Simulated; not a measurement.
# Calculations on SbRu

## 1. Relaxation

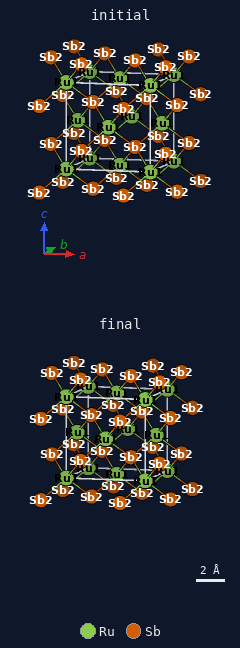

The structure of crystalline SbRu (a generated structure, set up in F-43m) before (top) and after (bottom) a relaxation, at one scale.

Style: ball-and-stick. Shown: the conventional cell (4 times the calculation's cell), slightly off an axis. Lengths and directions refer to the drawn axes.

Case: cell and atoms relaxed from a first guess.

These are results of DFT, PBE, PAW with the program's default frozen-core files, scalar-relativistic, not measurements. Set-up: plane-wave cutoff 420 eV; k-point mesh 11 × 11 × 11; occupations fermi dirac; smearing width 0.08 eV; no spin polarisation; cell and atoms relaxed; force threshold 0.005 eV/Å; at most 80 steps.

### What changed between the two?

The energy falls by 224 meV per atom in 4 accepted moves (5 points after the start). All forces vanish by symmetry, so only the cell relaxes. Pressure: −11.27 GPa at the start and 0.01 GPa at the end. At 1 point the geometry stayed and the basis and grid were re-selected for the new cell (energy shift of 1.7 meV per atom at most each time). No atom moves by more than 0.005 Å relative to the cell. The volume changes by −17.1 %, with a = b = c 6.279 → 5.899 Å (−6.1 %). Among the contacts that change: Ru1–Sb2 2.719 → 2.554 Å. The space group stays F-43m (No. 216). The run took roughly 40 core-seconds on a shared host.

## 2. A change

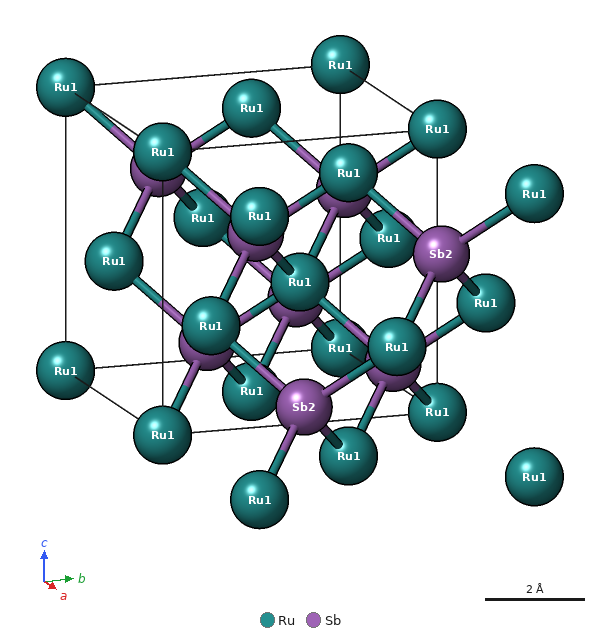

This is solid SbRu (a generated structure, set up in F-43m). Style: ball-and-stick. Shown: the conventional cell (4 times the calculation's cell), repeated 2 × 1 × 1 with one cell outlined, slightly off an axis. Lengths and directions refer to the drawn axes.

The calculation used DFT, PBE, PAW with the program's default frozen-core files, scalar-relativistic. Set-up: plane-wave cutoff 420 eV; k-point mesh 11 × 11 × 11; occupations fermi dirac; smearing width 0.08 eV; no spin polarisation.

Change: The cell is strained by −1.5 % along b and +0.8 % across it (volume 0.0 %), the atoms keeping their fractional coordinates. No relaxation follows.

The input:
```yaml
crystal:
  lattice:
    - [0.0, 2.9716837796, 2.9050722608]
    - [2.9716837796, 0.0, 2.9050722608]
    - [2.9716837796, 2.9716837796, 0.0]
  atoms:
    - { symbol: Ru, position: [0.0, 0.0, 0.0] }
    - { symbol: Sb, position: [0.25, 0.25, 0.25] }
kpoints:
  mp_grid: { grid: [11, 11, 11] }
scf:
  occupations: { method: fermi_dirac, width: 0.08 }
hamiltonian:
  xc: pbe
  pseudopotentials: { kind: paw }
output:
  forces: true
  stress: true
  eigenvalues: true
  efg: { contact_densities: true }
```

Q: What does the calculation give for the changed structure?

A: The energy changes by less than 1 meV per atom. Pressure: 0.0 GPa before, 0.0 GPa after. The principal stresses (compression positive) are 0.2 GPa along b and −0.1 GPa across it. All forces vanish by symmetry. The space group (tolerance 0.01 Å) goes from F-43m (No. 216) to I-4m2 (No. 119).

The changed structure in the same view:

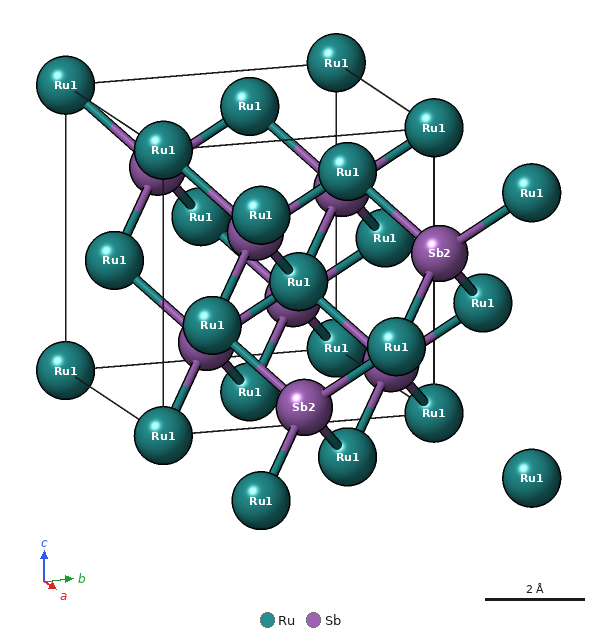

## 3. Distortion

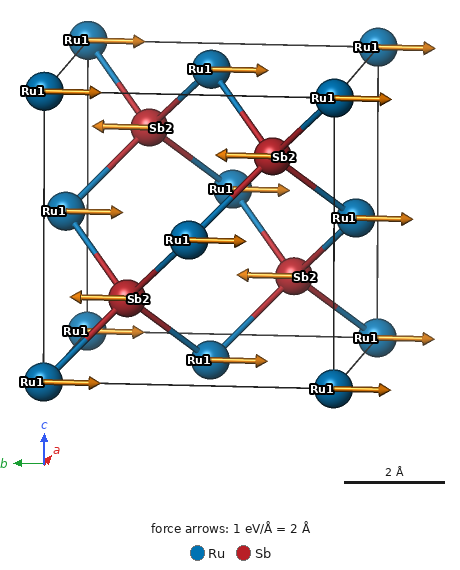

A changed version of solid SbRu (a generated structure, set up in F-43m), with the computed forces as orange arrows. Besides, the cell is strained by +2.0 % along [1 0 1], −2.0 % along [1 0 −1], none along the third axis (volume 0.0 %). Style: ball-and-stick. Shown: the conventional cell (4 times the calculation's cell), from a free direction. Lengths and directions refer to the drawn axes.

Level of theory: DFT, PBE, PAW with the program's default frozen-core files, scalar-relativistic. Set-up: plane-wave cutoff 420 eV; k-point mesh 11 × 11 × 11; occupations fermi dirac; smearing width 0.08 eV; no spin polarisation.

**Describe the distortion and the response.**

The atoms keep their fractional coordinates. No relaxation follows. Energy change: +8.0 meV per atom. The pressure goes from 0.0 to 0.2 GPa. The principal stresses (compression positive) are 2.7 GPa along [1 0 −1], 0.3 GPa along b, −2.3 GPa along [1 0 1]. The largest forces, 0.59 eV/Å, act on Ru1 and Sb2; on Sb2 it points along +b. Near-neighbour distances before and after: Ru–Sb 2.554 → 2.520 to 2.588 Å. The space group (tolerance 0.01 Å) goes from F-43m (No. 216) to Imm2 (No. 44).
